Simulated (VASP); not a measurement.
BP

```
B P
1.0
     4.71810    0.00000    0.00000
     0.00000    0.00000   -4.71810
     0.00000    4.71810    0.00000
B P
4 4
Direct
  0.50000 0.50000 0.00000
  0.00000 0.50000 0.50000
  0.00000 0.00000 0.00000
  0.50000 0.00000 0.50000
  0.25000 0.75000 0.25000
  0.75000 0.75000 0.75000
  0.75000 0.25000 0.25000
  0.25000 0.25000 0.75000
```

Space group F-43m; started from the zincblende prototype, which need not be the ambient phase; changed on purpose from its base cell (hydrostatic strain +4.0%); computed pressure about −16 GPa in this cell.

These are results of VASP 6.6.1, DFT, r2SCAN, plane waves, PAW, not measurements.

What can the converged valence pseudo-density and electron localisation function tell about the bonding?

Answer. B–P (2.04 Å): ρ at the midpoint is about 0.81 e/Å³; the ELF peaks at about 0.95 between the atoms (localised, covalent bonding).

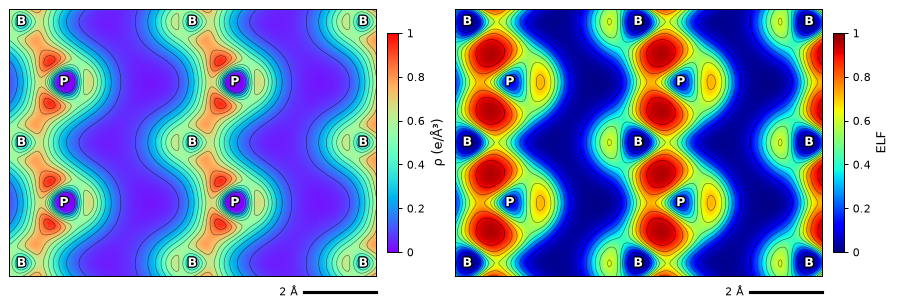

Computed valence pseudo-density and electron localisation function on the (101) plane of the conventional cell, in this order. 

Core electrons are frozen (PAW), and the valence fields are smoothed inside the atomic spheres.

The r2SCAN single point behind this (2 atoms in its input) took 61 s on one MPI rank of Intel Xeon Platinum 8488C. The command was `mpirun -np 1 vasp_std`. The host was shared, so the time is rough.
